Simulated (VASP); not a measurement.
GaN (2 atoms in the cell), run with VASP.

INCAR
```
ENCUT = 520.000000
SIGMA = 0.020000
EDIFF = 1.00e-07
GGA = PE
PREC = Accurate
IBRION = -1
ISIF = 2
ISMEAR = -1
NBANDS = 16
NSW = 0
LASPH = .TRUE.
LCHARG = .FALSE.
LWAVE = .FALSE.
LREAL = .FALSE.
NELM = 81
```

KPOINTS
```
KPOINTS created by Atomic Simulation Environment
0
Gamma
1 1 1
0 0 0
```

POSCAR
```
Ga N
 1.0000000000000000
     0.0000000000000000    2.2489525411000000    2.2264630156999998
     2.2489525411000000    0.0000000000000000    2.2264630156999998
     2.2489525411000000    2.2489525411000000    0.0000000000000000
 Ga  N
   1   1
Cartesian
  0.0000000000000000  0.0000000000000000  0.0000000000000000
  1.1244762705500000  1.1244762705500000  1.1132315078499999
```

Q: What does the convergence history look like?

A: The run converged; it took 14 steps. The energy change comes down, with one marked jump up, by about 4 orders of magnitude, at step 6. The jump at step 6 comes where the charge density, held fixed for the first 5 steps, starts to be updated. The input holds a fault (one k point for a small cell). The SCF closed all the same, which doesn't make the results meaningful for the real system.

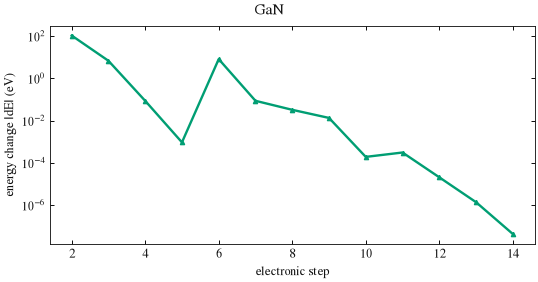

Electronic steps of a calculation: energy change |dE|.

The VASP run behind this (2 atoms in its input) took 2.8 s of wall time on one MPI rank of Intel Xeon Platinum 8488C. Launch command: `mpirun -np 1 vasp_std`. The host was shared with other jobs, which can slow a run.
